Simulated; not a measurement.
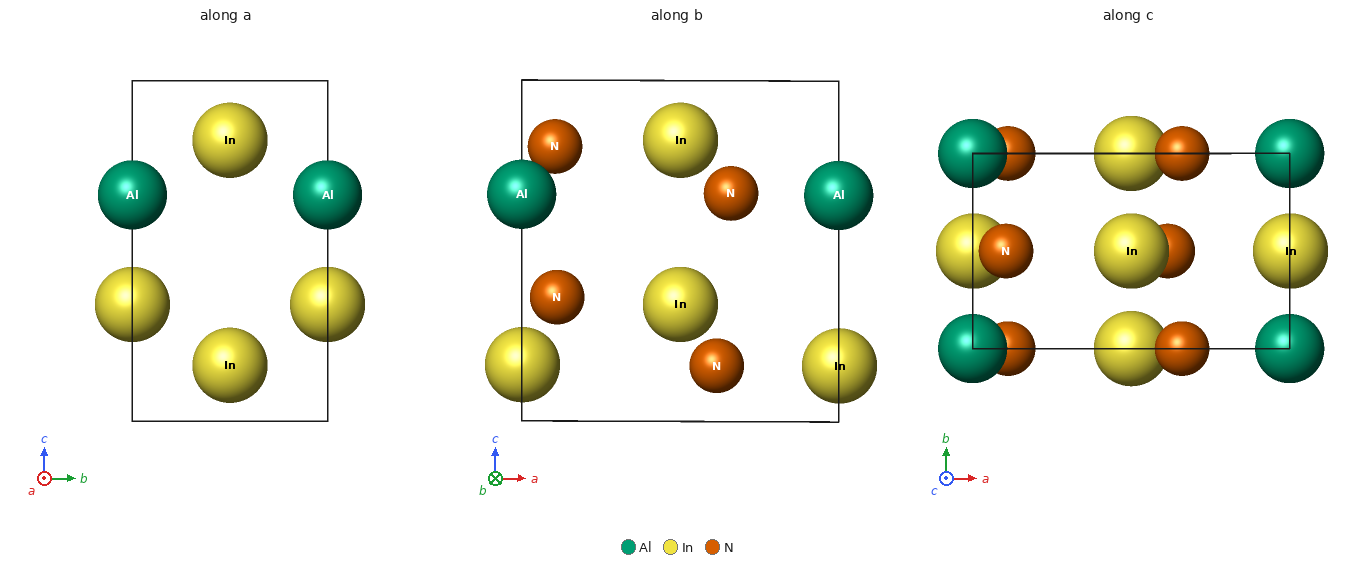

Crystal structure, spheres-only style, seen along the a axis, along the b axis and along the c axis. One conventional unit cell is framed, with atoms on its boundary repeated.

Lattice parameters: a = 5.5518 Å, b = 3.4173 Å, c = 5.9686 Å, α = 90.000°, β = 90.225°, γ = 90.000°.

> Set out the cell and atoms as a CIF with its space group and independent sites, with free fractional coordinates to two decimals.

```cif
data_structure
_symmetry_space_group_name_H-M 'P m'
_symmetry_Int_Tables_number 6
_cell_length_a 5.5518
_cell_length_b 3.4173
_cell_length_c 5.9686
_cell_angle_alpha 90.000
_cell_angle_beta 90.225
_cell_angle_gamma 90.000
_cell_volume 113.23
loop_
_atom_site_label
_atom_site_type_symbol
_atom_site_symmetry_multiplicity
_atom_site_Wyckoff_symbol
_atom_site_fract_x
_atom_site_fract_y
_atom_site_fract_z
_atom_site_occupancy
Al1 Al 1 a 0.00 0.00 0.66 1
In1 In 1 b 0.00 0.50 0.16 1
In2 In 1 b 0.50 0.50 0.82 1
In3 In 1 a 0.50 0.00 0.34 1
N1 N 1 a 0.66 0.00 0.67 1
N2 N 1 b 0.62 0.50 0.16 1
N3 N 1 b 0.11 0.50 0.81 1
N4 N 1 a 0.11 0.00 0.36 1
```

It goes back to a structure type filled with these elements by a generator (whether the compound takes this form wasn't checked). The geometry is the end of a relaxation with DFT, r2SCAN, plane waves, PAW.

Time and hardware: the r2SCAN relaxation behind this (8 atoms in its input) took 45 s on 4 threads of Arm Neoverse V2, with a peak memory of 0.68 GiB. The command was `dft run input.yaml --threads 4 --pin off --max-ram 6451MiB --backend cpu --events-out ev --progress --plain --runs-dir out`. The host was shared, and the program was a development build.
